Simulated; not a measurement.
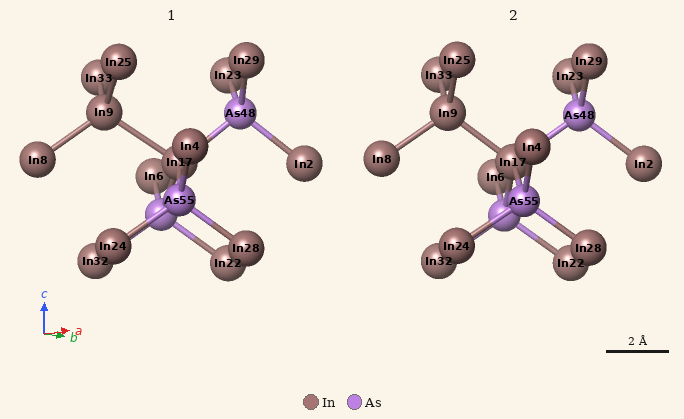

Two geometries of a defect cell of composition In33As31, drawn at one scale. One is the start of a relaxation, the other its converged end. The picture is a ball-and-stick view of the atoms within 5.0 Å of the atom that moves most (axes of the cell of the calculation (origin shifted)), seen from a free direction.

These are results of DFT, PBEsol, PAW, plane waves, not measurements. Settings: plane-wave cutoff 420 eV; k-point mesh 1 × 1 × 1; mesh shifted by (0.25, 0.25, 0.25); no spin polarisation; atoms relaxed in a fixed cell; force threshold 0.03 eV/Å; at most 80 steps.

**Which geometry has the lower energy?**

Structure 1 is the relaxed one. The atoms of the start lie slightly off their symmetric places, so part of the fall in energy undoes that. An In atom moves most: 0.27 Å along [3 2 0]. Largest moves by element: In 0.27 Å, As 0.19 Å. The lattice vectors keep their values. Near-neighbour distances that change, for instance: In–In 2.657 → 2.933 Å, In–In 2.607 → 2.713 Å, As–In 2.594 → 2.677 Å, As–In 2.653 → 2.577 Å. Among the angles between lasting bonds that change: In–In–As 110.5° → 101.5°, As–In–As 108.3° → 116.7°, In–In–As 109.7° → 102.5°. Over 8 geometry steps the energy falls by 0.545 eV per cell of the calculation. The largest force component goes from 0.78 to 0.019 eV/Å.

The PBEsol relaxation behind this (64 atoms in its input) needed 12 s (wall time) on one NVIDIA GB200 GPU, with 8 threads of Arm Neoverse V2. Launch command: `dft run in.yaml --threads 8 --pin off --max-ram 118750MiB --runs-dir r --events-out ev --progress --plain --backend cuda --devices 0, --max-vram 170GiB`. The host was shared, and the program was a development build.
